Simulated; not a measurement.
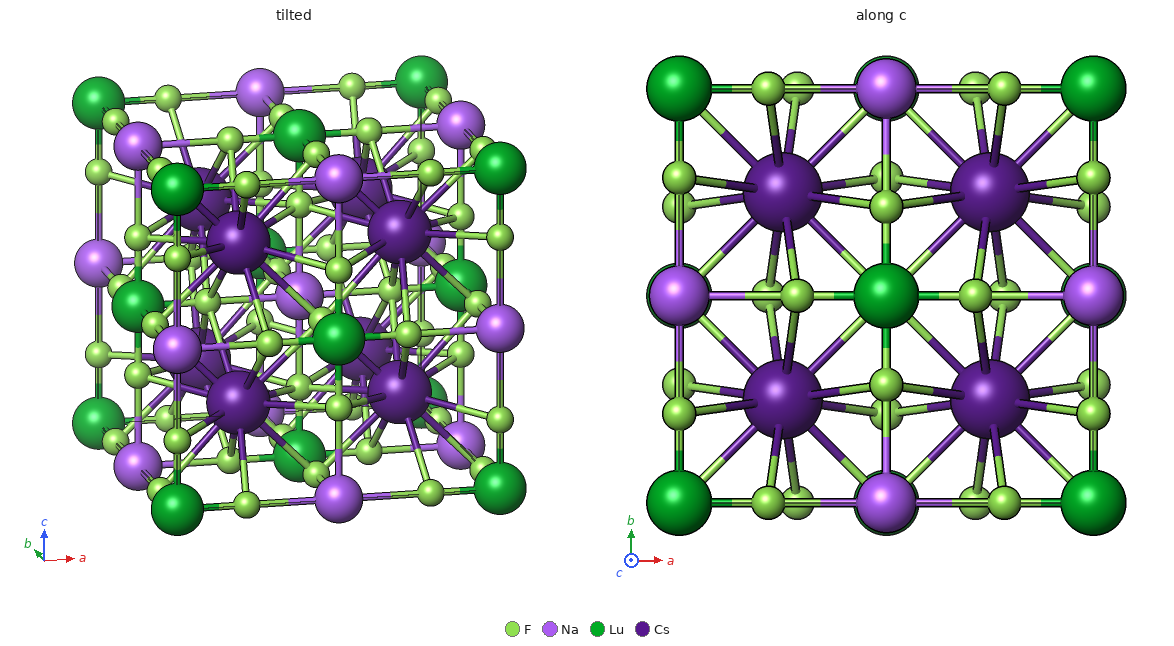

The structure above is drawn in ball-and-stick style and viewed slightly off an axis and along the c axis. The wireframe shows the conventional unit cell.

Cs$_{2}$NaLuF$_{6}$, space group Fm-3m (No. 225), a = 8.81 Å, b = 8.81 Å, c = 8.81 Å, α = 90.00°, β = 90.00°, γ = 90.00°.

All computed values are from DFT, PAW plane waves, PBE. Settings: a cutoff energy of 420 eV, k-points about 0.25 Å⁻¹ apart, Methfessel-Paxton smearing of 0.065 eV, no spin polarisation.

Predict the gap.

An insulator at this level, with a gap of 3.83 eV on the k-mesh (the true edges may lie between mesh points, so the gap can be somewhat smaller).

Is the cell compressed or stretched against its equilibrium volume?

The computed pressure is 23.7 GPa (compressed: it would expand).

The geometry is that of a generated cell, made by putting these elements into a known structure type (the compound may or may not exist in this form), without relaxation. A calculation with the program used it as input.

At this level of theory the cell isn't at rest (compressed, at 24 GPa and force components up to 6.5 eV/Å), so its distances can differ from those at equilibrium, the more so the softer the solid.

The run behind this (10 atoms in its input) took 82 s (wall time) on one thread (processor not recorded). The program was a development build.
